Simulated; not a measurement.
Geometry relaxation of Zr2Se3S3 (part 3 of 3)

Continued. System: Zr2Se3S3 (Pmmm, 8 atoms in the cell). Method: DFT, PBEsol, plane waves, PAW, no spin polarisation; cutoff 420 eV, 6×6×2 k-mesh, Fermi–Dirac smearing of 0.03 eV. The structure was built on a prototype by a generator; it need not be a known phase.

Geometry of the input (Å; fractional positions):
```
4.5430  0.0000  0.0000
0.0000  4.5723  0.0000
0.0000  0.0000  9.3029
Zr 0.0000  0.0000  0.2581
Zr 0.0000  0.0000  0.7419
Se 0.0000  0.5000  0.0000
Se 0.5000  0.0000  0.5000
Se 0.5000  0.0000  0.0000
S  0.5000  0.5000  0.2550
S  0.5000  0.5000  0.7450
S  0.0000  0.5000  0.5000
```

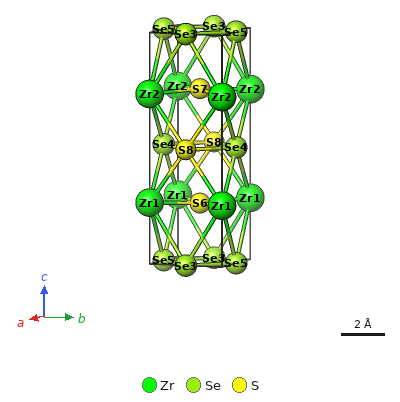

Fig. 1: The geometry at step 10 of the log (ball-and-stick view of the cell of the calculation, seen slightly off an axis; atoms are numbered from 1 in the order of the input).

Trajectory as extended XYZ (Å, eV, eV/Å), 18 frames, from step=1 to step=18:
```
8
Lattice="4.5430 0.0000 0.0000 0.0000 4.5723 0.0000 0.0000 0.0000 9.3029" Properties=species:S:1:pos:R:3:forces:R:3 step=1 energy=-27183.17401 pressure_GPa=-16.30
Zr    0.0000    0.0000    2.4013    0.0000   0.0000   0.3079
Zr    0.0000    0.0000    6.9016    0.0000   0.0000  -0.3079
Se    0.0000    2.2861    0.0000    0.0000   0.0000   0.0000
Se    2.2715    0.0000    4.6515    0.0000   0.0000   0.0000
Se    2.2715    0.0000    0.0000    0.0000   0.0000   0.0000
S     2.2715    2.2861    2.3724    0.0000   0.0000   0.0421
S     2.2715    2.2861    6.9305    0.0000   0.0000  -0.0421
S     0.0000    2.2861    4.6515    0.0000   0.0000   0.0000
8
Lattice="4.3396 0.0000 0.0000 0.0000 4.3478 0.0000 0.0000 0.0000 8.9552" Properties=species:S:1:pos:R:3:forces:R:3 step=2 energy=-27185.41828 pressure_GPa=-11.95
Zr    0.0000    0.0000    2.3341    0.0000   0.0000   0.3409
Zr    0.0000    0.0000    6.6211    0.0000   0.0000  -0.3409
Se    0.0000    2.1739    0.0000    0.0000   0.0000   0.0000
Se    2.1698    0.0000    4.4776    0.0000   0.0000   0.0000
Se    2.1698    0.0000    0.0000    0.0000   0.0000   0.0000
S     2.1698    2.1739    2.2866    0.0000   0.0000   0.0309
S     2.1698    2.1739    6.6686    0.0000   0.0000  -0.0309
S     0.0000    2.1739    4.4776    0.0000   0.0000   0.0000
8
Lattice="4.1625 0.0000 0.0000 0.0000 4.1227 0.0000 0.0000 0.0000 8.7785" Properties=species:S:1:pos:R:3:forces:R:3 step=3 energy=-27186.58972 pressure_GPa=-4.71
Zr    0.0000    0.0000    2.3254    0.0000   0.0000   0.3459
Zr    0.0000    0.0000    6.4531    0.0000   0.0000  -0.3459
Se    0.0000    2.0613    0.0000    0.0000   0.0000   0.0000
Se    2.0812    0.0000    4.3893    0.0000   0.0000   0.0000
Se    2.0812    0.0000    0.0000    0.0000   0.0000   0.0000
S     2.0812    2.0613    2.2444    0.0000   0.0000   0.0089
S     2.0812    2.0613    6.5342    0.0000   0.0000  -0.0089
S     0.0000    2.0613    4.3893    0.0000   0.0000   0.0000
8
Lattice="4.0334 0.0000 0.0000 0.0000 3.9022 0.0000 0.0000 0.0000 8.9748" Properties=species:S:1:pos:R:3:forces:R:3 step=4 energy=-27187.28883 pressure_GPa=1.34
Zr    0.0000    0.0000    2.4276    0.0000   0.0000  -0.0019
Zr    0.0000    0.0000    6.5472    0.0000   0.0000   0.0019
Se    0.0000    1.9511    0.0000    0.0000   0.0000   0.0000
Se    2.0167    0.0000    4.4874    0.0000   0.0000   0.0000
Se    2.0167    0.0000    0.0000    0.0000   0.0000   0.0000
S     2.0167    1.9511    2.2946    0.0000   0.0000  -0.0765
S     2.0167    1.9511    6.6802    0.0000   0.0000   0.0765
S     0.0000    1.9511    4.4874    0.0000   0.0000   0.0000
8
Lattice="3.9261 0.0000 0.0000 0.0000 3.7043 0.0000 0.0000 0.0000 9.4275" Properties=species:S:1:pos:R:3:forces:R:3 step=5 energy=-27188.28216 pressure_GPa=4.50
Zr    0.0000    0.0000    2.5728    0.0000   0.0000  -0.5463
Zr    0.0000    0.0000    6.8547    0.0000   0.0000   0.5463
Se    0.0000    1.8522    0.0000    0.0000   0.0000   0.0000
Se    1.9631    0.0000    4.7137    0.0000   0.0000   0.0000
Se    1.9631    0.0000    0.0000    0.0000   0.0000   0.0000
S     1.9631    1.8522    2.4034    0.0000   0.0000  -0.2937
S     1.9631    1.8522    7.0240    0.0000   0.0000   0.2937
S     0.0000    1.8522    4.7137    0.0000   0.0000   0.0000
8
Lattice="3.8430 0.0000 0.0000 0.0000 3.5955 0.0000 0.0000 0.0000 9.8804" Properties=species:S:1:pos:R:3:forces:R:3 step=6 energy=-27188.92935 pressure_GPa=6.25
Zr    0.0000    0.0000    2.6635    0.0000   0.0000  -0.2543
Zr    0.0000    0.0000    7.2169    0.0000   0.0000   0.2543
Se    0.0000    1.7977    0.0000    0.0000   0.0000   0.0000
Se    1.9215    0.0000    4.9402    0.0000   0.0000   0.0000
Se    1.9215    0.0000    0.0000    0.0000   0.0000   0.0000
S     1.9215    1.7977    2.4927    0.0000   0.0000  -0.0478
S     1.9215    1.7977    7.3878    0.0000   0.0000   0.0478
S     0.0000    1.7977    4.9402    0.0000   0.0000   0.0000
8
Lattice="3.8654 0.0000 0.0000 0.0000 3.5949 0.0000 0.0000 0.0000 10.3334" Properties=species:S:1:pos:R:3:forces:R:3 step=7 energy=-27189.26517 pressure_GPa=0.96
Zr    0.0000    0.0000    2.7578    0.0000   0.0000  -0.0871
Zr    0.0000    0.0000    7.5756    0.0000   0.0000   0.0871
Se    0.0000    1.7975    0.0000    0.0000   0.0000   0.0000
Se    1.9327    0.0000    5.1667    0.0000   0.0000   0.0000
Se    1.9327    0.0000    0.0000    0.0000   0.0000   0.0000
S     1.9327    1.7975    2.6064    0.0000   0.0000   0.0217
S     1.9327    1.7975    7.7270    0.0000   0.0000  -0.0217
S     0.0000    1.7975    5.1667    0.0000   0.0000   0.0000
8
Lattice="3.7697 0.0000 0.0000 0.0000 3.6328 0.0000 0.0000 0.0000 10.7595" Properties=species:S:1:pos:R:3:forces:R:3 step=8 energy=-27189.39637 pressure_GPa=0.08
Zr    0.0000    0.0000    2.8494    0.0000   0.0000   0.0929
Zr    0.0000    0.0000    7.9101    0.0000   0.0000  -0.0929
Se    0.0000    1.8164    0.0000    0.0000   0.0000   0.0000
Se    1.8848    0.0000    5.3798    0.0000   0.0000   0.0000
Se    1.8848    0.0000    0.0000    0.0000   0.0000   0.0000
S     1.8848    1.8164    2.7384    0.0000   0.0000  -0.0880
S     1.8848    1.8164    8.0211    0.0000   0.0000   0.0880
S     0.0000    1.8164    5.3798    0.0000   0.0000   0.0000
8
Lattice="3.6296 0.0000 0.0000 0.0000 3.8553 0.0000 0.0000 0.0000 10.9096" Properties=species:S:1:pos:R:3:forces:R:3 step=9 energy=-27189.27018 pressure_GPa=-3.63 accepted=F
Zr    0.0000    0.0000    2.7085    0.0000   0.0000   0.1093
Zr    0.0000    0.0000    8.2011    0.0000   0.0000  -0.1093
Se    0.0000    1.9277    0.0000    0.0000   0.0000   0.0000
Se    1.8148    0.0000    5.4548    0.0000   0.0000   0.0000
Se    1.8148    0.0000    0.0000    0.0000   0.0000   0.0000
S     1.8148    1.9277    2.7191    0.0000   0.0000   0.1110
S     1.8148    1.9277    8.1905    0.0000   0.0000  -0.1110
S     0.0000    1.9277    5.4548    0.0000   0.0000   0.0000
8
Lattice="3.6824 0.0000 0.0000 0.0000 3.6620 0.0000 0.0000 0.0000 10.9790" Properties=species:S:1:pos:R:3:forces:R:3 step=10 energy=-27189.41050 pressure_GPa=0.89
Zr    0.0000    0.0000    2.9146    0.0000   0.0000   0.1952
Zr    0.0000    0.0000    8.0644    0.0000   0.0000  -0.1952
Se    0.0000    1.8310    0.0000    0.0000   0.0000   0.0000
Se    1.8412    0.0000    5.4895    0.0000   0.0000   0.0000
Se    1.8412    0.0000    0.0000    0.0000   0.0000   0.0000
S     1.8412    1.8310    2.7766    0.0000   0.0000   0.0151
S     1.8412    1.8310    8.2024    0.0000   0.0000  -0.0151
S     0.0000    1.8310    5.4895    0.0000   0.0000   0.0000
8
Lattice="3.6860 0.0000 0.0000 0.0000 3.6686 0.0000 0.0000 0.0000 11.0228" Properties=species:S:1:pos:R:3:forces:R:3 step=11 energy=-27189.43796 pressure_GPa=0.44
Zr    0.0000    0.0000    3.0417    0.0000   0.0000  -0.0078
Zr    0.0000    0.0000    7.9811    0.0000   0.0000   0.0078
Se    0.0000    1.8343    0.0000    0.0000   0.0000   0.0000
Se    1.8430    0.0000    5.5114    0.0000   0.0000   0.0000
Se    1.8430    0.0000    0.0000    0.0000   0.0000   0.0000
S     1.8430    1.8343    2.8126    0.0000   0.0000  -0.0317
S     1.8430    1.8343    8.2102    0.0000   0.0000   0.0317
S     0.0000    1.8343    5.5114    0.0000   0.0000   0.0000
8
Lattice="3.6745 0.0000 0.0000 0.0000 3.6814 0.0000 0.0000 0.0000 11.0798" Properties=species:S:1:pos:R:3:forces:R:3 step=12 energy=-27189.43983 pressure_GPa=0.09
Zr    0.0000    0.0000    3.0708    0.0000   0.0000  -0.0159
Zr    0.0000    0.0000    8.0090    0.0000   0.0000   0.0159
Se    0.0000    1.8407    0.0000    0.0000   0.0000   0.0000
Se    1.8373    0.0000    5.5399    0.0000   0.0000   0.0000
Se    1.8373    0.0000    0.0000    0.0000   0.0000   0.0000
S     1.8373    1.8407    2.8261    0.0000   0.0000  -0.0093
S     1.8373    1.8407    8.2537    0.0000   0.0000   0.0093
S     0.0000    1.8407    5.5399    0.0000   0.0000   0.0000
8
Lattice="3.6796 0.0000 0.0000 0.0000 3.6761 0.0000 0.0000 0.0000 11.0907" Properties=species:S:1:pos:R:3:forces:R:3 step=13 energy=-27189.44027 pressure_GPa=0.02
Zr    0.0000    0.0000    3.0721    0.0000   0.0000  -0.0017
Zr    0.0000    0.0000    8.0186    0.0000   0.0000   0.0017
Se    0.0000    1.8380    0.0000    0.0000   0.0000   0.0000
Se    1.8398    0.0000    5.5453    0.0000   0.0000   0.0000
Se    1.8398    0.0000    0.0000    0.0000   0.0000   0.0000
S     1.8398    1.8380    2.8269    0.0000   0.0000   0.0009
S     1.8398    1.8380    8.2638    0.0000   0.0000  -0.0009
S     0.0000    1.8380    5.5453    0.0000   0.0000   0.0000
8
Lattice="3.6809 0.0000 0.0000 0.0000 3.6743 0.0000 0.0000 0.0000 11.1008" Properties=species:S:1:pos:R:3:forces:R:3 step=14 energy=-27189.44030 pressure_GPa=-0.01
Zr    0.0000    0.0000    3.0765    0.0000   0.0000   0.0028
Zr    0.0000    0.0000    8.0244    0.0000   0.0000  -0.0028
Se    0.0000    1.8372    0.0000    0.0000   0.0000   0.0000
Se    1.8405    0.0000    5.5504    0.0000   0.0000   0.0000
Se    1.8405    0.0000    0.0000    0.0000   0.0000   0.0000
S     1.8405    1.8372    2.8309    0.0000   0.0000  -0.0054
S     1.8405    1.8372    8.2700    0.0000   0.0000   0.0054
S     0.0000    1.8372    5.5504    0.0000   0.0000   0.0000
8
Lattice="3.6809 0.0000 0.0000 0.0000 3.6743 0.0000 0.0000 0.0000 11.1008" Properties=species:S:1:pos:R:3:forces:R:3 step=15 energy=-27189.44866 pressure_GPa=0.09
Zr    0.0000    0.0000    3.0765    0.0000   0.0000   0.0044
Zr    0.0000    0.0000    8.0244    0.0000   0.0000  -0.0044
Se    0.0000    1.8372    0.0000    0.0000   0.0000   0.0000
Se    1.8405    0.0000    5.5504    0.0000   0.0000   0.0000
Se    1.8405    0.0000    0.0000    0.0000   0.0000   0.0000
S     1.8405    1.8372    2.8309    0.0000   0.0000  -0.0055
S     1.8405    1.8372    8.2700    0.0000   0.0000   0.0055
S     0.0000    1.8372    5.5504    0.0000   0.0000   0.0000
8
Lattice="3.6798 0.0000 0.0000 0.0000 3.6732 0.0000 0.0000 0.0000 11.1354" Properties=species:S:1:pos:R:3:forces:R:3 step=16 energy=-27189.44919 pressure_GPa=0.01
Zr    0.0000    0.0000    3.0946    0.0000   0.0000   0.0047
Zr    0.0000    0.0000    8.0408    0.0000   0.0000  -0.0047
Se    0.0000    1.8366    0.0000    0.0000   0.0000   0.0000
Se    1.8399    0.0000    5.5677    0.0000   0.0000   0.0000
Se    1.8399    0.0000    0.0000    0.0000   0.0000   0.0000
S     1.8399    1.8366    2.8404    0.0000   0.0000  -0.0022
S     1.8399    1.8366    8.2950    0.0000   0.0000   0.0022
S     0.0000    1.8366    5.5677    0.0000   0.0000   0.0000
8
Lattice="3.6798 0.0000 0.0000 0.0000 3.6721 0.0000 0.0000 0.0000 11.1466" Properties=species:S:1:pos:R:3:forces:R:3 step=17 energy=-27189.44923 pressure_GPa=0.00
Zr    0.0000    0.0000    3.1020    0.0000   0.0000   0.0014
Zr    0.0000    0.0000    8.0446    0.0000   0.0000  -0.0014
Se    0.0000    1.8361    0.0000    0.0000   0.0000   0.0000
Se    1.8399    0.0000    5.5733    0.0000   0.0000   0.0000
Se    1.8399    0.0000    0.0000    0.0000   0.0000   0.0000
S     1.8399    1.8361    2.8435    0.0000   0.0000  -0.0003
S     1.8399    1.8361    8.3031    0.0000   0.0000   0.0003
S     0.0000    1.8361    5.5733    0.0000   0.0000   0.0000
8
Lattice="3.6798 0.0000 0.0000 0.0000 3.6721 0.0000 0.0000 0.0000 11.1466" Properties=species:S:1:pos:R:3:forces:R:3 step=18 energy=-27189.44928 pressure_GPa=0.00
Zr    0.0000    0.0000    3.1020    0.0000   0.0000   0.0014
Zr    0.0000    0.0000    8.0446    0.0000   0.0000  -0.0014
Se    0.0000    1.8361    0.0000    0.0000   0.0000   0.0000
Se    1.8399    0.0000    5.5733    0.0000   0.0000   0.0000
Se    1.8399    0.0000    0.0000    0.0000   0.0000   0.0000
S     1.8399    1.8361    2.8435    0.0000   0.0000  -0.0003
S     1.8399    1.8361    8.3031    0.0000   0.0000   0.0003
S     0.0000    1.8361    5.5733    0.0000   0.0000   0.0000
```

Summary:

- outcome: converged
- space group (tolerance 0.01 Å): Pmmm (47)
- electrons treated: 90
- free energy: −27189.4493 eV
- Fermi energy: 12.500 eV
- band gap: none (metallic)
- pressure: 0.00 GPa
- final volume: 150.62 Å³
- largest force (length of the vector) at the end: 0.001 eV/Å
- final cell: a = 3.680 Å, b = 3.672 Å, c = 11.147 Å, α = 90.00°, β = 90.00°, γ = 90.00°
- hardware: 4 threads of Arm Neoverse V1, 24 GiB of memory available, shared host
- wall time: 1.9 min (CPU time 7.2 min)
- peak memory: 0.77 GiB
